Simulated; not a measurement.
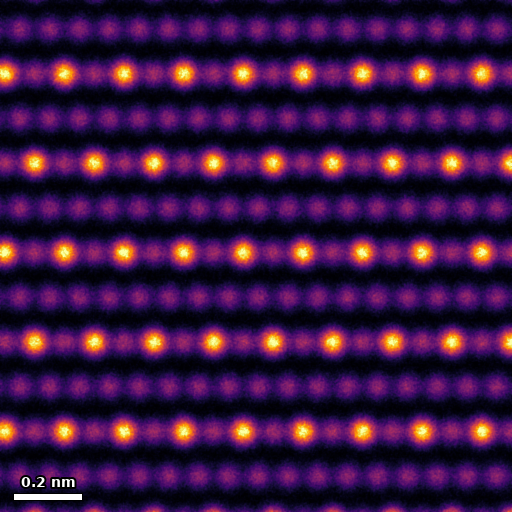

HAADF-like image of a crystal. Simulation: incoherent imaging, intensity Z^1.7 per atom, probe width 0.61 Å, thin sample. Shot noise was added.

Give the net of the columns and its spacings.

Answer. The pattern repeats on a centred rectangular net of 1.8 × 5.3 Å.

What is the plane group of the image?

Answer. c2mm: perpendicular mirror lines on a centred net, with further twofold points between them.

The crystal is Mn₃RhN (Pm-3m, No. 221) seen along [221]. Structure: the geometry relaxed (final pressure about 5 GPa) with DFT, PAW plane waves, pbe, spin-orbit; the starting structure was generated, so it need not be a known form of this composition.

The run behind this (5 atoms in its input) took 2 min on 2 threads of Arm Neoverse V2, with a peak memory of 0.67 GiB. The host was shared with other jobs. The program was a development build.
